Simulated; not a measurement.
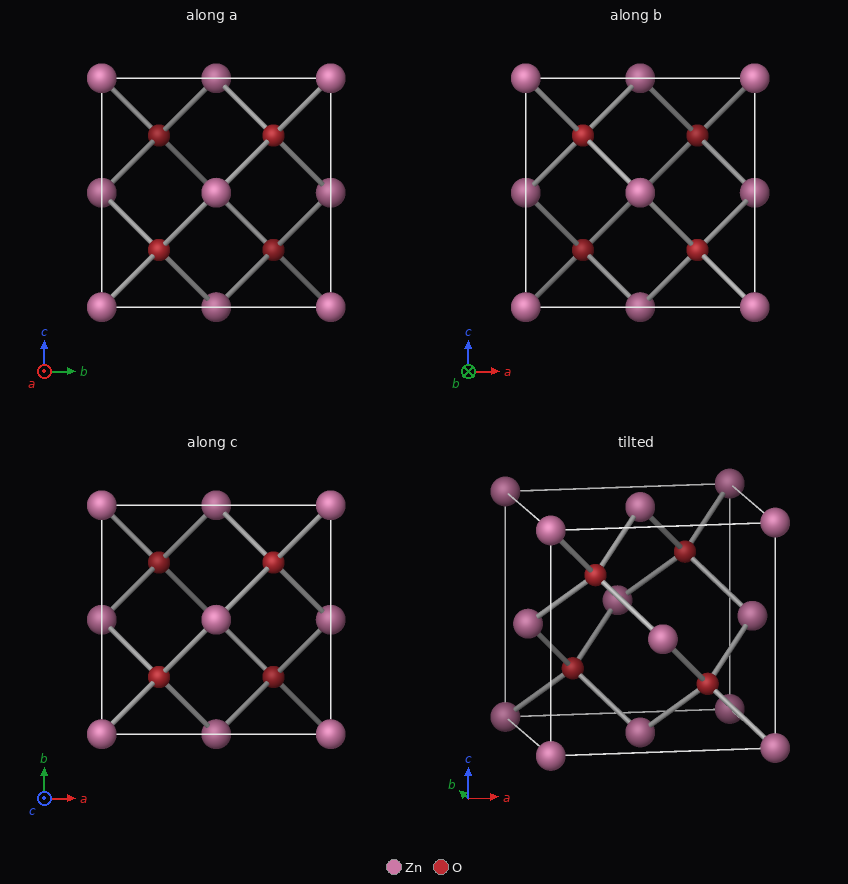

Structure drawing (ball-and-stick), viewed along the a axis, along the b axis, along the c axis and slightly off an axis. The parallelepiped is the conventional unit cell.

Lattice parameters: a = 4.6182 Å, b = 4.6182 Å, c = 4.6182 Å, α = 90.000°, β = 90.000°, γ = 90.000°.

**From the views, write a CIF with its space group and independent sites.**

```cif
data_structure
_symmetry_space_group_name_H-M 'F -4 3 m'
_symmetry_Int_Tables_number 216
_cell_length_a 4.6182
_cell_length_b 4.6182
_cell_length_c 4.6182
_cell_angle_alpha 90.000
_cell_angle_beta 90.000
_cell_angle_gamma 90.000
_cell_volume 98.49
loop_
_atom_site_label
_atom_site_type_symbol
_atom_site_symmetry_multiplicity
_atom_site_Wyckoff_symbol
_atom_site_fract_x
_atom_site_fract_y
_atom_site_fract_z
_atom_site_occupancy
Zn1 Zn 4 a 0.0000 0.5000 0.5000 1
O1 O 4 d 0.2500 0.2500 0.7500 1
```

The cell started as a structure type filled with these elements by a generator (whether the compound takes this form wasn't checked). The final geometry of a relaxation with DFT PBE, scalar-relativistic, plane waves, PAW is shown.

The PBE cell relaxation behind this (6 atoms in its input) took 33 s on one thread of Intel Xeon 6975P-C (Granite Rapids), with a peak memory of 0.44 GiB. The command was `dft run input.yaml --threads 1 --pin off --max-ram 2560MiB --backend cpu --events-out ev --progress --plain --runs-dir out`. The host was shared with other jobs. The program was a development build.
